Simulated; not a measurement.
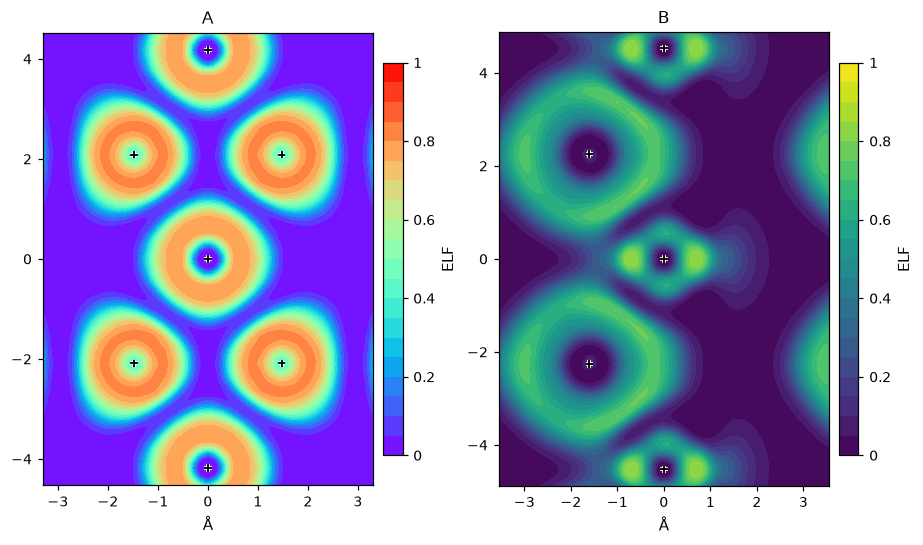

The ELF of 2 systems, each on a plane through atoms (crosses mark nuclei in the plane).

Theory: DFT, PAW plane waves, PBE+U.

System 1: TiTe, the (011) plane of the conventional cell. Space group F-43m; built by placing these elements on a known structure type; computed pressure about 9 GPa in this cell; Hubbard U of 6.36 eV on Ti d only; site moments Ti: +1.7 μB (×4) in one cell of 8 atoms (parallel moments (a ferromagnetic arrangement) in this solution); spin-polarised.

```cif
data_structure
_symmetry_space_group_name_H-M 'P 1'
_symmetry_Int_Tables_number 1
_cell_length_a 6.4018
_cell_length_b 6.4018
_cell_length_c 6.4018
_cell_angle_alpha 90.000
_cell_angle_beta 90.000
_cell_angle_gamma 90.000
_cell_volume 262.37
loop_
_atom_site_label
_atom_site_type_symbol
_atom_site_fract_x
_atom_site_fract_y
_atom_site_fract_z
_atom_site_occupancy
Ti1 Ti 0.00000 0.00000 0.00000 1
Ti2 Ti 0.50000 0.50000 0.00000 1
Ti3 Ti 0.50000 0.00000 0.50000 1
Ti4 Ti 0.00000 0.50000 0.50000 1
Te1 Te 0.25000 0.25000 0.25000 1
Te2 Te 0.75000 0.75000 0.25000 1
Te3 Te 0.75000 0.25000 0.75000 1
Te4 Te 0.25000 0.75000 0.75000 1
```

System 2: EuF2, the (11̄0) plane of the conventional cell. Space group Fm-3m; built by placing these elements on a known structure type; Hubbard U of 5.31 eV on Eu f only; site moments Eu: +6.8 μB (×2) and −6.8 μB (×2) in one cell of 12 atoms (antiferromagnetic in this solution, which needn't be the ground state, with some nearest magnetic neighbours parallel and some opposed); the program warned that a starting moment wasn't kept; spin-polarised.

```yaml
crystal:
  lattice:
    - [5.90475, 0.00000, 0.00000]
    - [0.00000, 5.90475, 0.00000]
    - [0.00000, 0.00000, 5.90475]
  atoms:
    - { symbol: Eu, position: [0.00000, 0.00000, 0.00000] }
    - { symbol: Eu, position: [0.50000, 0.50000, 0.00000] }
    - { symbol: Eu, position: [0.50000, 0.00000, 0.50000] }
    - { symbol: Eu, position: [0.00000, 0.50000, 0.50000] }
    - { symbol: F, position: [0.25000, 0.25000, 0.25000] }
    - { symbol: F, position: [0.75000, 0.75000, 0.25000] }
    - { symbol: F, position: [0.75000, 0.25000, 0.75000] }
    - { symbol: F, position: [0.25000, 0.75000, 0.75000] }
    - { symbol: F, position: [0.25000, 0.25000, 0.75000] }
    - { symbol: F, position: [0.75000, 0.75000, 0.75000] }
    - { symbol: F, position: [0.75000, 0.25000, 0.25000] }
    - { symbol: F, position: [0.25000, 0.75000, 0.25000] }
```

Match each panel to its system.

Answer. Panel A is system 2, EuF2: the plane holds Eu and F. Eu–F (2.56 Å): the ELF is about 0.10 at the midpoint (no shared electron pair shows on this line). Panel B is system 1, TiTe: the plane holds Ti and Te. Ti–Te (2.77 Å): the ELF peaks at about 0.75 in the valence shell of Te, 1.2 Å from its nucleus, and is about 0.65 at the midpoint.

Of two timed runs behind this (inputs of 4 to 6 atoms), the shorter took 56 s of wall time and the longer 2.4 min, on one thread (processor not recorded). The program was a development build.
